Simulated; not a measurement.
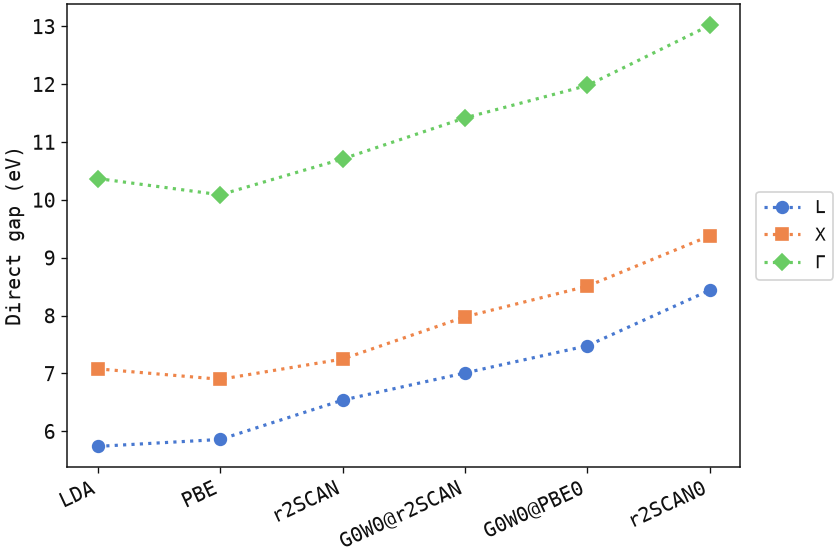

Direct gap at each named k point, by several methods on one cell of rocksalt BN, space group Fm-3m, 2 atoms in the primitive cell, relaxed with r2SCAN; cubic a = 3.492 Å. All runs are without spin-orbit coupling and carry no moments. The cell is at 4 GPa in PBE. The smallest gap is indirect or lies off these points.

Q: How do the methods rank at L?

A: From low to high: LDA 5.74, PBE 5.86, r2SCAN 6.54, G0W0@r2SCAN 7.01, G0W0@PBE0 7.48, r2SCAN0 8.44 eV.

| method | program | L (eV) | X (eV) | Γ (eV) |
| --- | --- | --- | --- | --- |
| LDA | unnamed code | 5.74 | 7.08 | 10.37 |
| PBE | unnamed code | 5.86 | 6.90 | 10.09 |
| r2SCAN | unnamed code | 6.54 | 7.25 | 10.71 |
| G0W0@r2SCAN | unnamed code | 7.01 | 7.98 | 11.42 |
| G0W0@PBE0 | unnamed code | 7.48 | 8.51 | 11.98 |
| r2SCAN0 | unnamed code | 8.44 | 9.38 | 13.02 |

Settings. LDA: built-in PAW set, 12×12×12 k mesh, 420 eV cutoff, fixed occupations. PBE: built-in PAW set, 12×12×12 k mesh, 420 eV cutoff, Fermi-Dirac smearing of 0.02 eV. r2SCAN: built-in PAW set, 12×12×12 k mesh, 500 eV cutoff, fixed occupations. G0W0@r2SCAN: r2SCAN, built-in PAW set, 8×8×8 k mesh, 500 eV cutoff, fixed occupations, G0W0 with empty bands 58, screening cutoff 180 eV and frequency treatment contour deformation. G0W0@PBE0: PBE0, built-in PAW set, 8×8×8 k mesh, 420 eV cutoff, fixed occupations, G0W0 with empty bands 58, screening cutoff 180 eV and frequency treatment contour deformation. r2SCAN0: built-in PAW set, 8×8×8 k mesh, 500 eV cutoff, fixed occupations.

These are six of the 11 methods that were run on this cell. The usual form of BN is layered hexagonal. LDA, r2SCAN, G0W0@r2SCAN, G0W0@PBE0 and r2SCAN0: the PAW data sets were made with another functional. LDA, GGA and most meta-GGA functionals understate gaps. G0W0@r2SCAN and G0W0@PBE0: the k mesh is thin for GW. r2SCAN0: the k mesh is thin for exact exchange. Over all k points computed the smallest gap is 1.36 eV in LDA, 1.20 eV in PBE, 1.34 eV in r2SCAN, 1.97 eV in G0W0@r2SCAN, 2.38 eV in G0W0@PBE0 and 3.02 eV in r2SCAN0. The GW values are at finite bands, cutoffs and mesh, short of the basis limit.

Run times: 6 timed runs behind this (inputs of 2 atoms) needed 0.58 to 22 s of wall time each (median 8.3 s), on 2 to 4 threads of various AMD EPYC and Arm Neoverse processors, plus one NVIDIA H100 GPU for 2 of the runs. Among them: LDA single point, 0.58 s on 2 threads; PBE single point, 0.71 s on 4 threads; r2SCAN single point, 1.1 s on 4 threads; r2SCAN0 single point, 22 s on 2 threads. Launch command of the longest: `dft run input.yaml --threads 2 --pin off --max-ram 2211MiB --backend cpu --events-out ev --progress --plain --runs-dir out`. The times give a sense of scale, and aren't a controlled comparison. The hosts were shared with other jobs. The program was a development build.
